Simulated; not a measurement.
System: TbO₂, space group Fm-3m (No. 225) (one of a set of cubic test structures, which need not be the stable phase).

Calculation (development build): equation of state of a cubic crystal from periodic Kohn-Sham density functional theory without spin, third-order Birch-Murnaghan fit to the free energies; pressure corrected for the finite basis. Level: PBE.

```tsv
setting	value
structure type	fluorite
atoms in cell	3
space group number	225
lattice centring	face-centred primitive
k mesh	35×35×35
occupation method	Fermi–Dirac
occupation width	0.06123 eV
wave cutoff	420 eV
datasets	soft-1 PAW
density tolerance	1e-07 eV
bands	22
density cutoff ratio	4
search for lower states	default
```

What does the calculation give for the energy above the lowest point and pressure against volume? The volume takes the values 11.62, 11.87, 12.12, 12.37, 12.61, 12.86, 13.11 Å³/atom.

A third-order Birch–Murnaghan fit gives V0 = 12.38 Å³/atom, B0 = 155 GPa and B′ = 4.5. The energy above the lowest point is 24.7 meV/atom at volume 11.62 Å³/atom and 18.8 meV/atom at 13.11 Å³/atom; the lowest computed point is at volume 12.37 Å³/atom (0.0 meV/atom). The pressure falls from 11.2 GPa at volume 11.62 Å³/atom to −7.8 GPa at 13.11 Å³/atom, and changes sign near 12.38 Å³/atom.

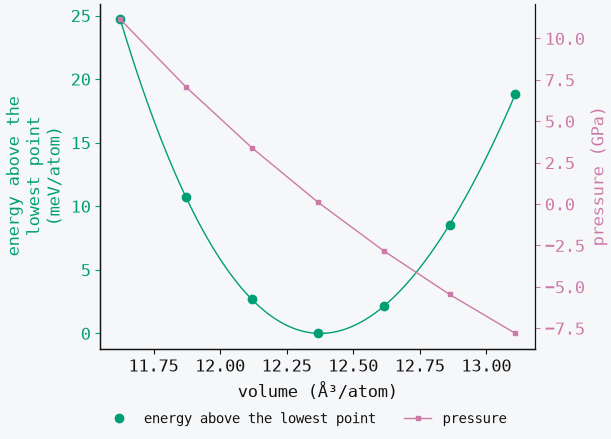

Limits of the calculation: open f shell treated without spin.
